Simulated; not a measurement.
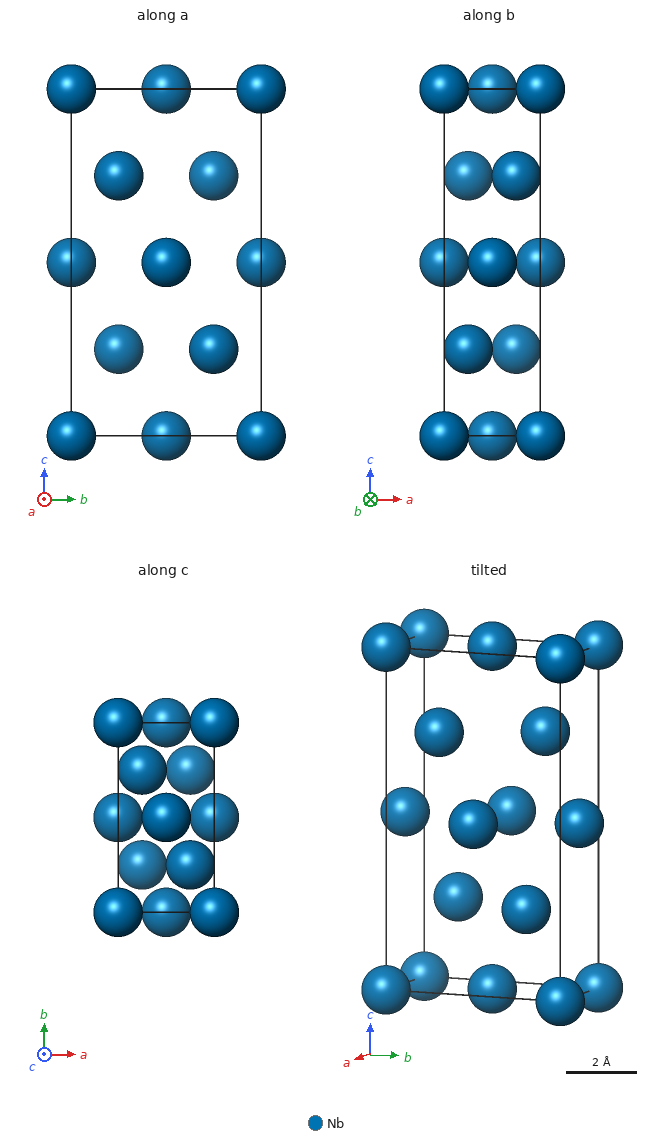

The image is a spheres-only drawing of a crystal, viewed along the a axis, along the b axis, along the c axis and slightly off an axis. The lines enclose the conventional unit cell; boundary atoms appear with their images.

Lattice parameters: a = 2.7875 Å, b = 5.4905 Å, c = 10.0383 Å, α = 90.000°, β = 90.000°, γ = 90.000°.

### Set out the cell and atoms as a CIF in P1 with every atom of the cell.

```cif
data_structure
_symmetry_space_group_name_H-M 'P 1'
_symmetry_Int_Tables_number 1
_cell_length_a 2.7875
_cell_length_b 5.4905
_cell_length_c 10.0383
_cell_angle_alpha 90.000
_cell_angle_beta 90.000
_cell_angle_gamma 90.000
_cell_volume 153.63
loop_
_atom_site_label
_atom_site_type_symbol
_atom_site_fract_x
_atom_site_fract_y
_atom_site_fract_z
_atom_site_occupancy
Nb1 Nb 0.2500 0.2500 0.2500 1
Nb2 Nb 0.5000 0.0000 0.5000 1
Nb3 Nb 0.2500 0.7500 0.7500 1
Nb4 Nb 0.5000 0.5000 0.0000 1
Nb5 Nb 0.7500 0.2500 0.7500 1
Nb6 Nb 0.0000 0.0000 0.0000 1
Nb7 Nb 0.7500 0.7500 0.2500 1
Nb8 Nb 0.0000 0.5000 0.5000 1
```

The initial geometry was a structure type filled with this element by a generator (whether the element takes this form wasn't checked). Earlier steps of the study may have refined or changed the cell and positions. It went into a calculation with the program.

Cost: the BLYP equation of state behind this (2 atoms in its input) needed 5.5 s (wall time) on 2 threads of AMD EPYC 7R43 (Zen 3). The host was shared, so the time is rough. The program was a development build.
